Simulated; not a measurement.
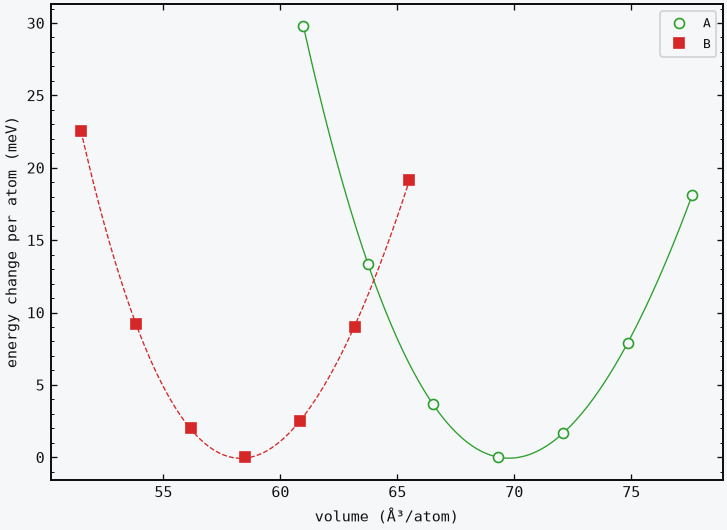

The figure compares two calculations of the energy against volume, each curve from its own zero. The first is for Ba, space group Fm-3m (No. 225).

The cell holds 1 atom.

Method: plane-wave DFT, scalar-relativistic PAW made under PBE with cores redone for the functional, no dispersion; the given relaxed cell is scaled uniformly, energy at zero smearing counts from the unscaled cell, pressure at the given Fermi-Dirac smearing is positive in compression. Level: PBEsol, no spin polarisation.

wave cutoff 420 eV; smearing width 0.1 eV; k mesh 10×10×10.

In the second, the level changes from PBEsol to RPBE, each curve being scaled from that level's own relaxed cell.

Question: Which of A and B is the second calculation, and what did the change do?

Answer: A. The equilibrium volume rises from 58.31 to 69.77 Å³/atom (+20 %) and the bulk modulus falls from 7.91 to 7.49 GPa (−5.3 %).

V0 and the bulk modulus come from third-order Birch–Murnaghan fits.

Time and hardware: 14 timed runs behind this took 0.49 to 1.5 s of wall time each (median 0.77 s), on 2 threads of Intel Xeon 6975P-C (Granite Rapids) or Intel Xeon Platinum 8488C (Sapphire Rapids). The hosts were shared, and the program was a development build.
